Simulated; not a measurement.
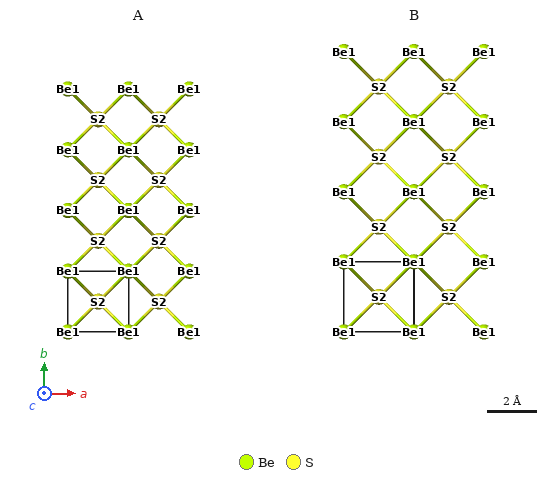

Two geometries of a crystal of BeS (built on the CsCl type), drawn at one scale. One is the start of a relaxation, the other its converged end. A ball-and-stick model of the cell of the calculation, repeated 2 × 4 × 1 with one cell outlined, seen along the c axis.

All numbers below come from an electronic-structure code, DFT, PBEsol, plane waves, PAW. Settings: plane-wave cutoff 420 eV; k-point mesh 8 × 8 × 8; occupations fermi dirac; smearing width 0.03 eV; no spin polarisation; cell and atoms relaxed; force threshold 0.01 eV/Å; at most 120 steps.

**Which one is relaxed?**

Structure B is the relaxed one. The energy falls by 1.619 eV per cell of the calculation in 7 accepted moves (9 points after the start). All forces vanish by symmetry, so only the cell relaxes. Pressure: 85.79 GPa at the start and 0.00 GPa at the end. The SCF was repeated twice at an unchanged geometry on a basis and grid sized afresh for the cell, which shifted the energy by 11.7 meV per cell of the calculation at most. No atom moves by more than 0.005 Å relative to the cell. The drawn cell changes as follows: a = b = c 2.504 → 2.890 Å (+15.4 %); the volume changes by +53.7 %. Some distances before and after: S2–S2 2.504 → 2.890 Å, Be1–S2 2.169 → 2.503 Å. The space group stays Pm-3m (No. 221).

The PBEsol relaxation behind this (2 atoms in its input) needed 2.6 s (wall time) on 2 threads of Intel Xeon 6975P-C (Granite Rapids), with a peak memory of 0.3 GiB. Launch command: `dft run input.yaml --threads 2 --pin off --max-ram 2211MiB --backend cpu --events-out ev --progress --plain --runs-dir out`. The host was shared, and the program was a development build.
